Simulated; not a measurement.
Run report: Cu, geometry relaxation

The run: geometry relaxation of Cu (P6/mmm, 1 atom in the cell). Method and program: DFT, PBE, PAW with the program's default frozen-core files, scalar-relativistic, no spin polarisation.

Its volume is 0.76 times that of the source entry. It belongs to a series of runs on one base structure; here: shape and atoms relaxed at 0.76 of the volume. Figures and captions count atoms from 1; the log counts them from 0 in places.

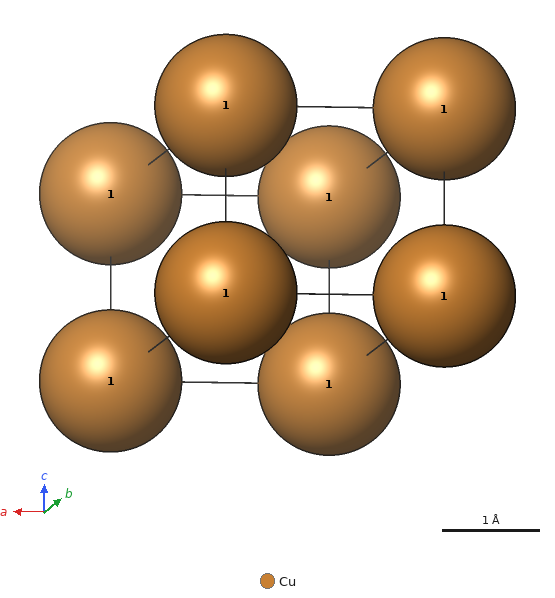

**Figure 1.** The structure as given in the input (spheres-only view of the cell of the calculation, seen at an oblique angle; atoms are numbered from 1 in the order of the input).

### The input
```yaml
crystal:
  lattice:
    - [2.2721490058, 0.0, 0.0]
    - [-1.1360745029, 1.9677387602, 0.0]
    - [0.0, 0.0, 2.2116562311]
  atoms:
    - { symbol: Cu, position: [0.0, 0.0, 0.0] }
kpoints:
  mp_grid: { grid: [17, 17, 16] }
scf:
  occupations: { method: fermi_dirac, width: 0.05 }
hamiltonian:
  xc: pbe
  pseudopotentials: { kind: paw }
output:
  forces: true
  stress: true
  write_density: true
  write_potential: true
  elf: true
  volumetric_format: npy
relax:
  f_tol: 0.005
  max_steps: 30
  cell: { stress_tol: 0.15, fix: [volume] }
```

Machine: 1 thread of Intel Xeon (Sapphire Rapids), 64 GiB of memory available, shared host.

Launched with:
```bash
dft run input.yaml --threads 1 --pin off --max-ram 2048MiB --backend cpu --events-out ev --progress --plain --runs-dir out
```

### What the program printed
```
Engine: dft, x86_64-unknown-linux-gnu
Pseudopotentials: kind: paw
Pseudopotential: Cu, paw, valence charge 19, recommended cutoff 420 eV (normal), Cu.paw
Functional definition: PBE
  parameter kappa = 0.804
  parameter beta = 0.06672455060314922
  exchange = pbe_x(kappa = kappa, mu = beta*pi^2/3)
  correlation = pbe_c(beta = beta)
Crystal: 1 atoms, lattice volume = 9.888 Å³
Basis set: ecut = 420 eV, 199 PW (Γ), exchange–correlation on 32×32×30 points (8 copies of the dense FFT grid, shifted against one another)
Bands: 14, of which v1, the nominal top of the filled ones, is band 10 counted from 1 (9 counted from 0)
Symmetry: 24 space group operations
Space group: P6/mmm (ITA 191), of the structure as read, at distance tolerance 2.1e-5 Å
k-points: 297 of 4624
Non-local potential: Cu, projectors of the file, l = 0: 3, l = 1: 2, l = 2: 3, l = 3: 1
PAW form: soft (Blöchl's): semilocal exchange-correlation on the pseudo side does not see the compensation charge
PAW one-centre angular grid: Cu, 590 points (default); XC on 64 Gauss nodes
Initial density: superposition of atomic densities (neutral atoms: chi_scale 0, normalization atom), corrected by the library's trained network
Initial wavefunctions: pseudopotential atomic-orbital guess
Functional: x = pbe(κ = 0.804, μ = 0.2195149727645171), c = pbe(β = 0.06672455060314922)
SCF iter   1: F=—  HF=-6624.434227 eV  |F-HF|=—  |Δ(HF+E_count)|=         —  Δρ=5.06e-3  dr2=1.40e-3  ethr=1.77e-3  ⟨swp⟩=5.4  Hψ=21301  notcnv=0
preconditioner: auto → none  [metal: Δε(μ)=0.106 eV  Ē_g=19.804 eV  σ=0.050 eV  W_gap=0.48  n_scr=2 (ndim 8)  ℏωp=39.2 eV  f_vac=0.000  D(μ)=0.16/eV (n_scr^D=0)  sad-step TF]
SCF iter   2: F=—  HF=-6624.434055 eV  |F-HF|=—  |Δ(HF+E_count)|=   1.72e-4  Δρ=2.20e-3  dr2=1.44e-4  ethr=7.35e-6  ⟨swp⟩=2.0  Hψ=8466  notcnv=0  defer=1
SCF iter   3: F=—  HF=-6624.433947 eV  |F-HF|=—  |Δ(HF+E_count)|=   1.08e-4  Δρ=1.19e-3  dr2=8.42e-5  ethr=7.55e-7  ⟨swp⟩=2.1  Hψ=6801  notcnv=0  defer=1
SCF iter   4: F=—  HF=-6624.433927 eV  |F-HF|=—  |Δ(HF+E_count)|=   1.97e-5  Δρ=3.82e-4  dr2=5.91e-6  ethr=4.43e-7  ⟨swp⟩=1.1  Hψ=4100  notcnv=0  defer=1
SCF iter   5: F=—  HF=-6624.433926 eV  |F-HF|=—  |Δ(HF+E_count)|=   9.12e-7  Δρ=1.10e-4  dr2=6.42e-7  ethr=3.11e-8  ⟨swp⟩=2.0  Hψ=5617  notcnv=0  defer=1
SCF iter   6: F=-6624.433926 eV  HF=-6624.433926 eV  |F-HF|=1.01e-8  |Δ(HF+E_count)|=   8.71e-8  Δρ=1.94e-5  dr2=2.25e-8  ethr=5.26e-10  ⟨swp⟩=7.7  Hψ=22670  notcnv=0
SCF 1 converged in 6 iterations: F = -6624.433926 eV  dr2 = 2.25e-8
  greatest PAW one-centre occupation: 1.000 electrons in one spin orbital (limit 2), on the Cu atom at site 0 (counted from 0), in its partial waves of l = 0
relax step   1: F+E_penalty+E_count = -6624.43392607 eV  Δ(F+E_penalty+E_count) = +0.000e0 eV  max|allowed force component| = 0.000e0 eV/Å  Δτ_max = 0.0000 Å  P = +64.246 GPa  Ω = 9.888 Å³  fix = [volume]  reactions: volume +64.246 GPa  (6 SCF iters, dr2 threshold 1.00e-7 eV, accepted)
Initial density: handed on by an earlier stage of this run
Initial wavefunctions: those handed on with the density
iter 1 solved again at ethr=5.48e-8 eV; its pass at ethr=3.10e-3 eV (dr2=1.04e-5 eV) is discarded
SCF iter   1: F=—  HF=-6624.435539 eV  |F-HF|=—  |Δ(HF+E_count)|=         —  Δρ=5.06e-4  dr2=1.24e-5  ethr=5.48e-8  ⟨swp⟩=3.3  Hψ=29747  notcnv=0
preconditioner: auto → none  [metal: Δε(μ)=0.074 eV  Ē_g=19.778 eV  σ=0.050 eV  W_gap=0.35  n_scr=2 (ndim 8)  ℏωp=39.2 eV  f_vac=0.000  D(μ)=0.16/eV (n_scr^D=0)]
SCF iter   2: F=—  HF=-6624.435536 eV  |F-HF|=—  |Δ(HF+E_count)|=   2.46e-6  Δρ=2.54e-4  dr2=3.25e-6  ethr=5.48e-8  ⟨swp⟩=2.4  Hψ=6037  notcnv=0
SCF iter   3: F=—  HF=-6624.435537 eV  |F-HF|=—  |Δ(HF+E_count)|=   5.20e-8  Δρ=2.84e-4  dr2=3.96e-6  ethr=1.71e-8  ⟨swp⟩=2.1  Hψ=6396  notcnv=0
SCF iter   4: F=-6624.435536 eV  HF=-6624.435536 eV  |F-HF|=2.95e-9  |Δ(HF+E_count)|=   1.04e-6  Δρ=1.23e-5  dr2=4.15e-9  ethr=5.26e-10  ⟨swp⟩=6.0  Hψ=23907  notcnv=0
SCF 2 converged in 4 iterations: F = -6624.435536 eV  dr2 = 4.15e-9
relax step   2: F+E_penalty+E_count = -6624.43553550 eV  Δ(F+E_penalty+E_count) = -1.609e-3 eV  max|allowed force component| = 0.000e0 eV/Å  Δτ_max = 0.0000 Å  P = +64.093 GPa  Ω = 9.888 Å³  energy of the carried Pulay correction = -2.861e-6 eV  fix = [volume]  reactions: volume +64.093 GPa  (4 SCF iters, dr2 threshold 1.00e-7 eV, accepted)
iter 1 solved again at ethr=5.66e-8 eV; its pass at ethr=3.10e-3 eV (dr2=1.07e-5 eV) is discarded
SCF iter   1: F=—  HF=-6624.436056 eV  |F-HF|=—  |Δ(HF+E_count)|=         —  Δρ=5.20e-4  dr2=1.24e-5  ethr=5.66e-8  ⟨swp⟩=3.3  Hψ=29905  notcnv=0
preconditioner: auto → none  [metal: Δε(μ)=0.043 eV  Ē_g=19.775 eV  σ=0.050 eV  W_gap=0.21  n_scr=2 (ndim 8)  ℏωp=39.2 eV  f_vac=0.000  D(μ)=0.17/eV (n_scr^D=0)]
SCF iter   2: F=—  HF=-6624.436054 eV  |F-HF|=—  |Δ(HF+E_count)|=   1.94e-6  Δρ=2.64e-4  dr2=3.49e-6  ethr=5.66e-8  ⟨swp⟩=2.3  Hψ=5914  notcnv=0
SCF iter   3: F=—  HF=-6624.436054 eV  |F-HF|=—  |Δ(HF+E_count)|=   1.50e-7  Δρ=3.04e-4  dr2=4.52e-6  ethr=1.84e-8  ⟨swp⟩=2.1  Hψ=6383  notcnv=0
SCF iter   4: F=-6624.436053 eV  HF=-6624.436053 eV  |F-HF|=3.24e-9  |Δ(HF+E_count)|=   1.17e-6  Δρ=1.25e-5  dr2=4.86e-9  ethr=5.26e-10  ⟨swp⟩=6.0  Hψ=24117  notcnv=0
SCF 3 converged in 4 iterations: F = -6624.436053 eV  dr2 = 4.86e-9
relax step   3: F+E_penalty+E_count = -6624.43605257 eV  Δ(F+E_penalty+E_count) = -5.171e-4 eV  max|allowed force component| = 0.000e0 eV/Å  Δτ_max = 0.0000 Å  P = +63.985 GPa  Ω = 9.888 Å³  energy of the carried Pulay correction = -5.674e-6 eV  fix = [volume]  reactions: volume +63.985 GPa  (4 SCF iters, dr2 threshold 1.00e-7 eV, accepted)
Initial wavefunctions: pseudopotential atomic-orbital guess (no wavefunctions were taken with the density)
iter 1 solved again at ethr=5.06e-9 eV; its pass at ethr=3.10e-3 eV (dr2=9.61e-7 eV) is discarded
SCF iter   1: F=—  HF=-6624.436056 eV  |F-HF|=—  |Δ(HF+E_count)|=         —  Δρ=2.07e-5  dr2=8.48e-9  ethr=5.06e-9  ⟨swp⟩=3.1  Hψ=34120  notcnv=0
preconditioner: auto → none  [metal: Δε(μ)=0.043 eV  Ē_g=19.774 eV  σ=0.050 eV  W_gap=0.21  n_scr=2 (ndim 8)  ℏωp=39.2 eV  f_vac=0.000  D(μ)=0.17/eV (n_scr^D=0)]
SCF iter   2: F=—  HF=-6624.436056 eV  |F-HF|=—  |Δ(HF+E_count)|=   2.41e-8  Δρ=9.10e-6  dr2=1.34e-9  ethr=4.46e-11  ⟨swp⟩=2.0  Hψ=6314  notcnv=0
SCF iter   3: F=—  HF=-6624.436056 eV  |F-HF|=—  |Δ(HF+E_count)|=   5.86e-9  Δρ=8.14e-6  dr2=3.34e-9  ethr=7.05e-12  ⟨swp⟩=2.0  Hψ=6992  notcnv=0
SCF iter   4: F=-6624.436056 eV  HF=-6624.436056 eV  |F-HF|=7.28e-12  |Δ(HF+E_count)|=  8.89e-10  Δρ=1.03e-6  dr2=5.12e-11  ethr=1.00e-12  ⟨swp⟩=4.3  Hψ=20485  notcnv=0
SCF 4 converged in 4 iterations: F = -6624.436056 eV  dr2 = 5.12e-11
relax step   4: F+E_penalty+E_count = -6624.43605619 eV  Δ(F+E_penalty+E_count) = -3.618e-6 eV  max|allowed force component| = 0.000e0 eV/Å  Δτ_max = 0.0000 Å  P = +63.987 GPa  Ω = 9.888 Å³  fix = [volume]  reactions: volume +63.987 GPa  stress off target by 4.64e-2 GPa on what of the cell is left free  SCF on the basis re-selected at this cell (its energy is not comparable with the rows above)  (4 SCF iters)
```

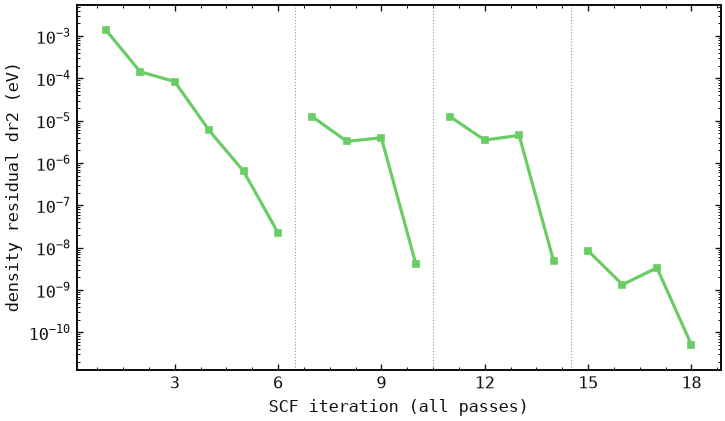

**Figure 2.** Convergence of the self-consistent field: density residual dr2 against the SCF iteration. The dotted lines part the SCF passes of the relaxation: geometry steps, rejected trials and re-solves on a re-selected basis. The passes take 6, 4, 4 and 4 iterations.

```
basis re-selected at this cell: Δ(F+E_penalty+E_count) = -3.618e-6 eV, ΔP = +0.002 GPa vs the last step (what re-selecting the basis moved, of the pressure what is left beyond the Pulay correction that the steps carried, after the strain that the cell walked since its last selection, with what the two solves' SCF thresholds leave and, on support functions, any second-order correction that the steps lacked; it is no measure of the basis error at this ecutwfc). This SCF's stress stands 4.64e-2 GPa from its target on what of the cell is left free (relax.cell.stress_tol is 1.50e-1 GPa) and its largest allowed force component is 0.00e0 eV/Å (relax.f_tol is 5.00e-3 eV/Å): within both
SCF converged after 4 iterations
Free energy (F): -6624.436056 eV
Harris-Foulkes:  -6624.436056 eV  (|F-HF|=7.28e-12)
Internal energy: -6624.434624 eV  (E = F + TS)
E sigma→0 (E₀):  -6624.435340 eV
Entropy (-TS):   -0.001432 eV (-1.432 meV/atom)
Fermi energy:    20.958886 eV
--- Per-component energies (eV) ---
  E_band       = -291.119164
  E_kinetic    = 303.938945
  E_local      = -3787.899086  (includes V_loc(G=0)·N_el)
  E_nonlocal   = 390.289913
  E_hartree    = 1685.568036
  E_xc         = -91.457538
  E_vxc        = -118.169864  (∫ρ·V_xc dr)
  E_paw        = -1662.213479  (= ΣΔE_a)
  E_vpaw       = -450.415892  (= ΣTr[D̂ρ^β])
  E_aug_tail   = 0.000297  (compensation charges beyond the density's cutoff)
  E_ewald      = -3462.661713
  E_smearing   = -0.001432  (= −TS)
  E_closure    = 0.000000  (closes the sum)
  Σ components = -6624.436056   (vs F -6624.436056, Δ=0.00e0)
--- Forces (eV/Å), atoms counted from 1 ---
  atom   1  Cu     0.00000000     0.00000000     0.00000000
  max |Σ_I F_I| component: 3.62e-31 eV/Å
--- Stress (GPa, compression-positive) ---
       63.963680       0.000000      -0.000000
        0.000000      63.963680      -0.000000
       -0.000000      -0.000000      64.033236
  P = ⅓ Tr σ = 63.9869 GPa (639.869 kbar)
--- Band table (eV; the first three rows and the last of 297) ---
  k-point 0: bands = ["-92.1593", "-49.3917", "-49.3917", "-49.3300", "10.1655", "15.4459", "17.2745", "17.2745", "19.3285", "19.3285", "40.8041", "45.5169", "46.1465", "48.9878"]
  k-point 1: bands = ["-92.1579", "-49.3908", "-49.3908", "-49.3417", "10.2940", "15.5023", "17.2856", "17.2856", "19.2847", "19.2847", "39.1680", "45.6296", "47.8690", "49.1834"]
  k-point 2: bands = ["-92.1539", "-49.3881", "-49.3881", "-49.3749", "10.6728", "15.6670", "17.3171", "17.3171", "19.1613", "19.1613", "36.3404", "45.9663", "49.7615", "49.7615"]
  k-point 296: bands = ["-92.0731", "-49.5838", "-49.5833", "-49.5484", "15.7695", "16.2309", "17.2418", "17.7502", "19.8374", "30.0993", "30.9291", "32.8993", "34.6256", "35.6573"]
--- Relaxed structure (3 steps of the walk, 3 accepted, 1 SCFs on fresh bases) ---
  F+E_penalty+E_count = -6624.43605619 eV   max|allowed force component| = 0.000e0 eV/Å   (the final SCF, on the basis selected at the relaxed cell)
  cell:  # Å, volume = 9.8883 Å³
    - [2.280804595141961, 0.0, 0.0]
    - [-1.1404022975709804, 1.9752347204612195, 0.0]
    - [0.0, 0.0, 2.1949017364621564]
  atoms:
    - { symbol: Cu, position: [0.0, 0.0, 0.0] }
```

### File v_z.tsv
```
# z_ang	v_es[eV]	v_tot[eV]
# format = dft-planar-average/11
# xc	pbe
# density_cutoff_ev	1680
# datasets	Cu=:simpson_from_first_knot:soft
# lattice	2.280804595	0.000000000	0.000000000
# lattice	-1.140402298	1.975234720	0.000000000
# lattice	0.000000000	0.000000000	2.194901736
# sites	1
# site	29	0.000000000	0.000000000	0.000000000
0.000000	-2.072964e0	-1.812488e1
0.146327	-1.185219e0	-1.694675e1
0.292654	1.473069e0	-1.346294e1
0.438980	5.755698e0	-8.046253e0
0.585307	1.101797e1	-1.526080e0
0.731634	1.592739e1	4.525063e0
0.877961	1.920693e1	8.612829e0
1.024287	2.053441e1	1.015109e1
1.170614	2.053441e1	1.015109e1
1.316941	1.920693e1	8.612829e0
1.463268	1.592739e1	4.525063e0
1.609595	1.101797e1	-1.526080e0
1.755921	5.755698e0	-8.046253e0
1.902248	1.473069e0	-1.346294e1
2.048575	-1.185219e0	-1.694675e1
```

### Trajectory as extended XYZ (Å, eV, eV/Å), 4 frames, from step=1 to step=4
```
1
Lattice="2.2721 0.0000 0.0000 -1.1361 1.9677 0.0000 0.0000 0.0000 2.2117" Properties=species:S:1:pos:R:3:forces:R:3 step=1 energy=-6624.43393 pressure_GPa=64.25
Cu    0.0000    0.0000    0.0000    0.0000   0.0000   0.0000
1
Lattice="2.2765 0.0000 0.0000 -1.1383 1.9715 0.0000 0.0000 0.0000 2.2032" Properties=species:S:1:pos:R:3:forces:R:3 step=2 energy=-6624.43554 pressure_GPa=64.09
Cu    0.0000    0.0000    0.0000    0.0000   0.0000   0.0000
1
Lattice="2.2808 0.0000 0.0000 -1.1404 1.9752 0.0000 0.0000 0.0000 2.1949" Properties=species:S:1:pos:R:3:forces:R:3 step=3 energy=-6624.43605 pressure_GPa=63.98
Cu    0.0000    0.0000    0.0000    0.0000   0.0000   0.0000
1
Lattice="2.2808 0.0000 0.0000 -1.1404 1.9752 0.0000 0.0000 0.0000 2.1949" Properties=species:S:1:pos:R:3:forces:R:3 step=4 energy=-6624.43606 pressure_GPa=63.99
Cu    0.0000    0.0000    0.0000    0.0000   0.0000   0.0000
```

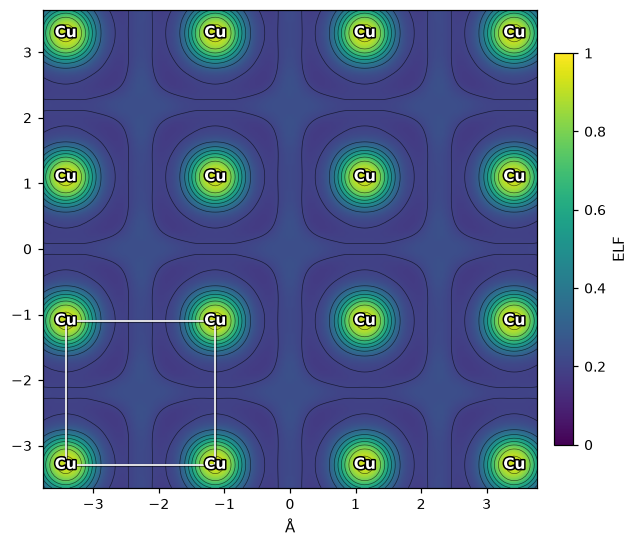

**Figure 3.** Electron localisation function on the (100) plane of the conventional cell. Atoms in the plane: Cu. Cu–Cu (2.19 Å): the ELF is about 0.20 at the midpoint (no shared electron pair). Cu–Cu (2.28 Å): the ELF is about 0.20 at the midpoint; no shared electron pair. The strong features right at Cu lie inside the PAW spheres (semicore, d or f shells) and say nothing about bonding. The fields are those of the smooth PAW valence density.

### Results in brief

- outcome: converged
- space group (tolerance 0.01 Å): P6/mmm (191)
- electrons treated: 19
- free energy: −6624.4361 eV
- Fermi energy: 20.959 eV
- pressure: 63.99 GPa
- final volume: 9.89 Å³
- largest force (length of the vector) at the end: under 0.001 eV/Å
- final cell: a = 2.281 Å, b = 2.281 Å, c = 2.195 Å, α = 90.00°, β = 90.00°, γ = 120.00°
- wall time: 8.9 s
- peak memory: 0.38 GiB

The cell is under a pressure of 64 GPa at this level, so it is not at its equilibrium volume.
